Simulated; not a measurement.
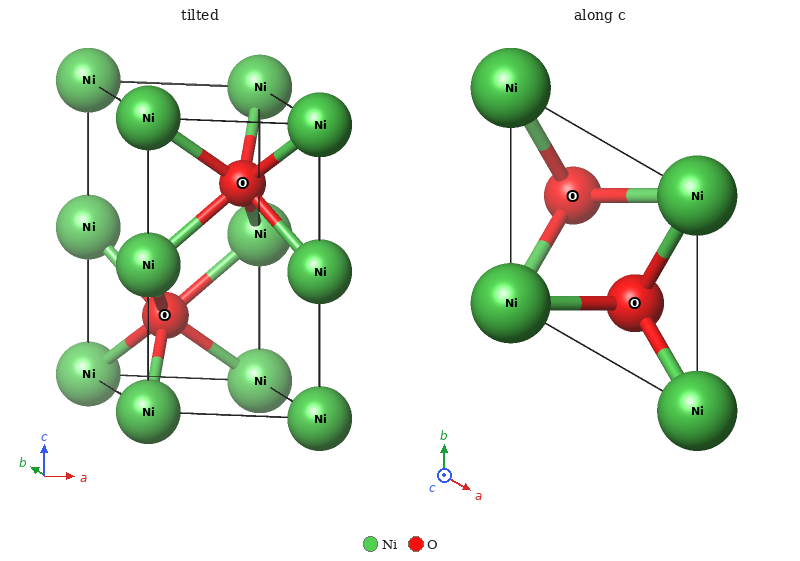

Shown here is a ball-and-stick view of the crystal, taken slightly off an axis and along the c axis. The lines enclose the conventional unit cell; boundary atoms appear with their images. Cell: a = 2.91 Å, b = 2.91 Å, c = 5.06 Å, α = 90.00°, β = 90.00°, γ = 120.00°.

The initial geometry was a structure type filled with these elements by a generator (whether the compound takes this form wasn't checked). Earlier steps of the study, as a rule a relaxation of our own, may have changed the cell and positions, so they can lie some per cent off the listed ones. It was run through an electronic-structure code as a DFT input.

> What structure is drawn here?

The structure is one of NiO. The symmetry is that of P6_3/mmc (No. 194), on a primitive hexagonal lattice. The arrangement is known as nickel arsenide (NiAs) type. Content of the cell: 2 Ni, 2 O (Z = 2). Ni is linked to six O in an octahedral arrangement at about 2.1 Å. The coordination shell of O holds six Ni in a distorted trigonal prismatic arrangement at about 2.1 Å. Some metal-metal contacts may not be counted. The bonds build a three-dimensional framework.

Electronic-structure method: unnamed code, DFT PBE, scalar-relativistic, plane waves, PAW. Parameters: E_cut = 420 eV, a 12×12×8 grid in reciprocal space, Gaussian smearing of 0.05 eV, collinear spins.

> Which atoms carry magnetic moments in this run, and how do they order?

The state reached is antiferromagnetic. Sizes: Ni 1.3 μB; net moment 0.0 μB in the run's cell of 4 atoms.

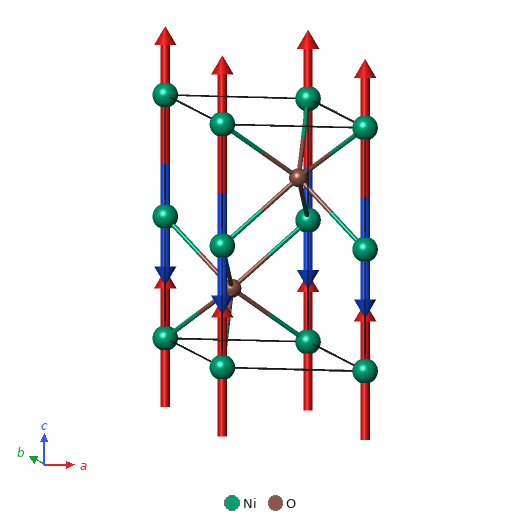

Site moments above 0.25 μB as arrows, small induced ones on non-metal atoms left out (red along the largest or up, blue against, purple across). The run's cell of 4 atoms is drawn.

> Predict the gap.

A semiconductor at this level, with a gap of 0.76 eV, indirect.

> What are the atomic charges by Bader's partition?

Ni +1.09 e; O -1.09 e.

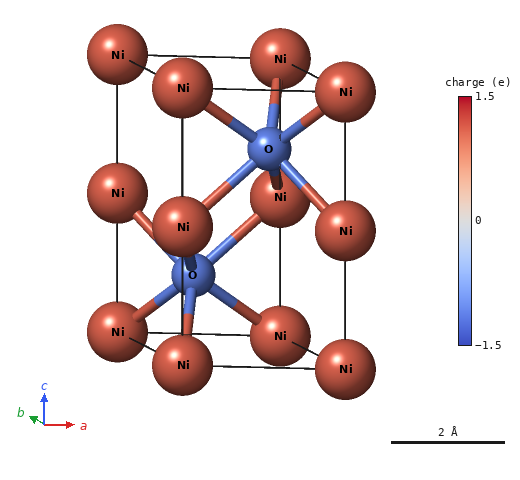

The atoms coloured by those charges. The run's cell of 4 atoms is drawn.

> Does this geometry sit at a stationary point of the energy?

Yes. All forces vanish to within 0.01 eV/Å. The pressure is 0.0 GPa, close to zero.

Cost: the run behind this (4 atoms in its input, 2 SCF iterations) took 51 s on 2 threads of Arm Neoverse V1, with a peak memory of 0.83 GiB. Launch command: `dft run input.yaml --threads 2 --pin off --max-ram 2662MiB --backend cpu --events-out ev --progress --plain --runs-dir out`. The host was shared with other jobs. The program was a development build.
